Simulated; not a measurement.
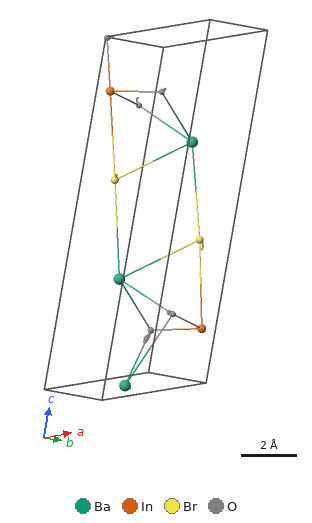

A Born-Oppenheimer molecular dynamics run of a 12-atom cell of Ba$_{3}$In$_{2}$Br$_{2}$O$_{5}$, 90 fs long. Lines trace each atom's path, in the colour of its element; spheres stand at the starting positions. Seen from a free direction in the simulation cell.

Level of theory: DFT, PAW plane waves, PBE. Run with plane-wave cutoff 420 eV; k-point mesh 4 × 4 × 2; Fermi-Dirac smearing 0.1 eV; Langevin thermostat and barostat (NPT); set temperature 1200 K; time step 3 fs; target pressure 1 GPa.

> Describe the motion.

In the second half of the run the atoms are, in the root-mean-square, this far from where they began (common drift taken out): O 0.27 Å, Br 0.26 Å, Ba 0.18 Å, In 0.16 Å. The run lasts only 90 fs, too short to tell vibration from diffusion. The mean temperature in the second half is 876 K (standard deviation 178 K). The pressure hasn't settled at its target of 1.0 GPa. The potential energy in the second half lies on average 66.9 meV per atom above the first frame. The mean pressure there is 3.7 GPa. The volume ends +0.5 % from the start.

The run took about 25 core-minutes on a shared host.
